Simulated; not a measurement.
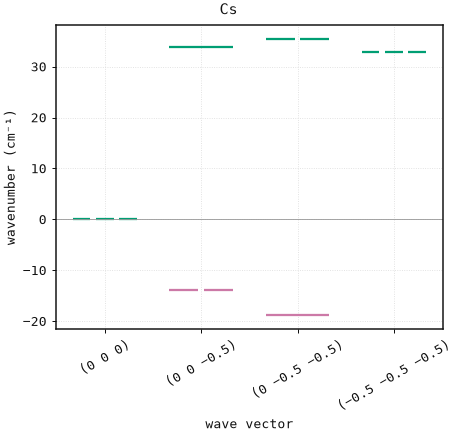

Caption: Phonon frequencies at several wave vectors (in fractions of the reciprocal vectors of the given cell) for Cs, space group Pm-3m (No. 221). Imaginary frequencies are drawn as negative.

Three modes are imaginary at (0 0 −0.5) and (0 −0.5 −0.5), the softest at 18.8i cm⁻¹, so the structure is dynamically unstable. The highest mode among the wave vectors computed lies at 35.4 cm⁻¹, at (0 −0.5 −0.5).

Method: harmonic phonon frequencies at the irreducible points of a q mesh with atoms at rest in the given cell, q in fractions of the reciprocal cell vectors, no long-range term at q = 0, imaginary frequencies are negative, the first points where there are many; plane waves with PAW datasets. Level: PBE, no spin polarisation.

```csv
setting,value
wave cutoff,420 eV
k mesh,12×12×12
occupations,Fermi–Dirac
smearing width,0.15 eV
pressure,0 GPa
phonon method,linear response
q mesh,2×2×2
```

Structure:
```yaml
crystal:
  lattice:
    - [5.03901, 0.00000, 0.00000]
    - [0.00000, 5.03901, 0.00000]
    - [0.00000, 0.00000, 5.03901]
  atoms:
    - { symbol: Cs, position: [0.50000, 0.50000, 0.50000] }
```

Limits of the calculation: metal sensitive to the k mesh; vibrations at or below zero.

Timing: the PBE phonon run behind this took 4.6 min of wall time on one thread of Arm Neoverse N1, with a peak memory of 1.3 GiB. Launch command: `dft run input.yaml --threads 1 --pin off --max-ram 3072MiB --backend cpu --events-out ev --progress --plain --runs-dir out`. The host was shared, and the program was a development build.
